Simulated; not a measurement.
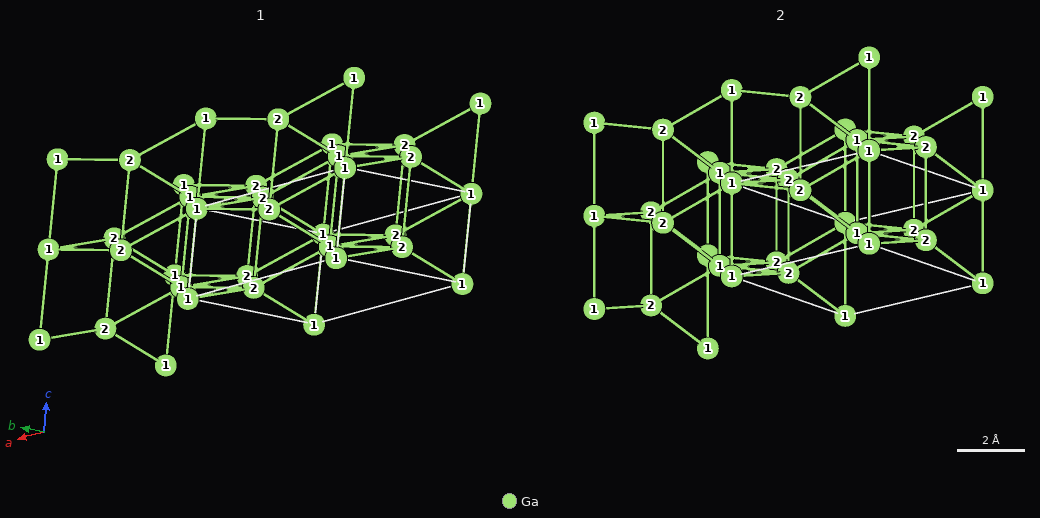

Two geometries of crystalline Ga (a generated structure, set up in I4_1/amd), drawn at one scale. One is the start of a relaxation, the other its converged end. The picture is a ball-and-stick view of the conventional cell (2 times the calculation's cell), repeated 2 × 1 × 2 with one cell outlined, seen from a free direction. Lengths and directions refer to the drawn axes.

The calculation used an electronic-structure code, DFT, revPBE, plane waves (420 eV) with PAW, scalar-relativistic. Set-up: plane-wave cutoff 420 eV; k-point mesh 12 × 12 × 8; occupations fermi dirac; smearing width 0.1 eV; no spin polarisation; cell and atoms relaxed; force threshold 0.01 eV/Å; at most 60 steps.

Which one is relaxed?

Answer. Structure 1 is the relaxed one. Phase: beta-Sn type. After 12 accepted moves (15 points after the start) the energy has fallen by 59.2 meV per cell of the calculation. Largest force component: 0.00035 eV/Å at the start, 0.001 eV/Å at the end. Pressure: −0.61 GPa at the start and 0.01 GPa at the end. The line search rejected the trial step at point 8 of the run, counted from 0. At 2 points the geometry stayed and the basis and grid were re-selected for the new cell (energy shift of 2.0 meV per cell of the calculation at most each time). The largest moves relative to the cell, 0.075 Å, are those of Ga1 and Ga2. Ga1 goes along [1 −1 0]. The drawn cell changes as follows: a = b 5.322 → 5.398 Å (+1.4 %), c 2.906 → 2.835 Å (−2.4 %), α 90.0° → 97.9°, β 90.0° → 97.9°, γ 90.0° → 80.1°; the volume changes by −2.7 %. Among the contacts that change: Ga1–Ga1 2.906 → 2.835 Å, Ga1–Ga2 2.758 → 2.796 Å. Bond angles that change, for instance: Ga2–Ga1–Ga2 94.0° → 110.8°, Ga2–Ga1–Ga2 94.0° → 84.3°, Ga1–Ga1–Ga2 105.3° → 96.9°. The space group (tolerance 0.01 Å) goes from I4_1/amd (No. 141) to C2/c (No. 15). The run took 72 s on 2 threads of Intel(R) Xeon(R) 6975P-C (Granite Rapids) (shared host), peak memory 0.66 GiB.
